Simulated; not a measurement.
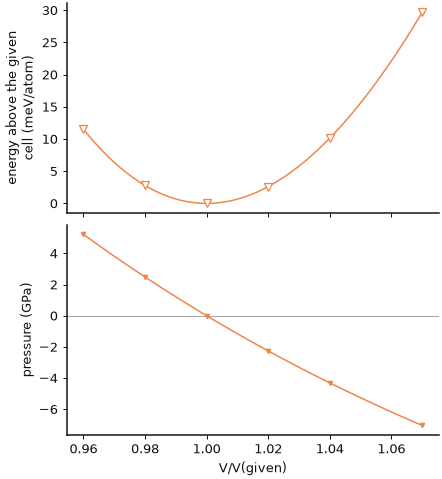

Computed with an electronic-structure code: plane-wave density functional theory, PAW datasets, Gaussian smearing 0.05 eV: equation of state, the given cell scaled in volume with shape and atoms relaxed at each volume (as far as symmetry leaves them free); third-order Birch-Murnaghan fit. Level: r2SCAN, no spin polarisation.

PAW set soft_2; wave cutoff 500 eV; k mesh 8×8×8.

Cell as given: a = 3.725 Å, b = 3.725 Å, c = 3.725 Å, α = 60.00°, β = 60.00°, γ = 60.00°; 2 atoms.

Figure. Energy above the given cell and pressure against V/V(given) for YN, space group F-43m (No. 216) (cell built by us, not taken from a database).

V(given) is 18.27 Å³/atom.

A third-order Birch–Murnaghan fit gives V0 = 18.27 Å³/atom, B0 = 118 GPa and B′ = 3.8. The energy above the given cell is 11.52 meV/atom at V/V(given) 0.96 and 29.68 meV/atom at 1.07; the lowest computed point is at V/V(given) 1.00 (0.00 meV/atom), and no other minimum shows. The pressure falls from 5.2 GPa at V/V(given) 0.96 to −7.0 GPa at 1.07, and changes sign near 1.00.

One of the inputs:
```
crystal:
  lattice:
    - [0.0, 2.6511369851, 2.6511369851]
    - [2.6511369851, 0.0, 2.6511369851]
    - [2.6511369851, 2.6511369851, 0.0]
  atoms:
    - { symbol: "Y", position: [0.0, 0.0, 0.0] }
    - { symbol: "N", position: [0.25, 0.25, 0.25] }
basis:
  ecutwfc: 500
  ecutrho_ratio: 4
kpoints:
  mp_grid: { grid: [8, 8, 8] }
hamiltonian:
  xc: r2scan
scf:
  occupations: { method: gaussian, width: 0.05 }
output:
  forces: true
  stress: true
  eigenvalues: true
```

Launched with:
```bash
dft run input.yaml --threads 2 --pin off --max-ram 2662MiB --backend cpu --events-out ev --progress --plain --runs-dir out
```

Timing: 6 of the runs behind this (r2SCAN single point; inputs of 2 atoms) took 0.86 to 8.2 s of wall time each (median 0.89 s), on 2 threads of Intel Xeon 6975P-C (Granite Rapids). The hosts were shared, so the times are rough. The program was a development build.
